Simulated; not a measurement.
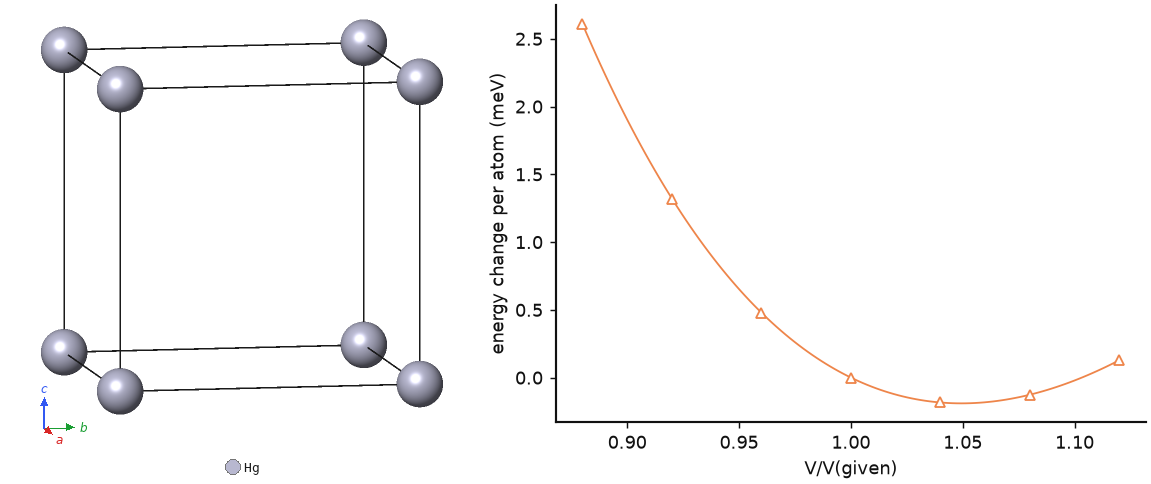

Plotted: energy change per atom against V/V(given) for Hg, space group Pm-3m (No. 221). The conventional cell is drawn beside the plot.

Cell as given: a = 4.864 Å, b = 4.864 Å, c = 4.864 Å, α = 90.00°, β = 90.00°, γ = 90.00°; 1 atom.

Computed with an electronic-structure code: plane-wave DFT, scalar-relativistic PAW made under PBE with cores redone for the functional, no dispersion; the given relaxed cell is scaled uniformly, energy at zero smearing counts from the unscaled cell, pressure at the given Fermi-Dirac smearing is positive in compression. Level: RPBE, no spin polarisation.

wave cutoff 420 eV; smearing width 0.1 eV; k mesh 7×7×7.

V(given) is 115.07 Å³/atom.

Question: What equilibrium volume and bulk modulus follow from the curve?

Answer: A third-order Birch–Murnaghan fit gives V0 = 120.75 Å³/atom, B0 = 0.209 GPa and B′ = 4.3.

Run times: 7 timed runs behind this (RPBE equation of state) needed 1.3 to 2.4 s of wall time each (median 1.7 s), on 2 threads (processor not recorded). The program was a development build.
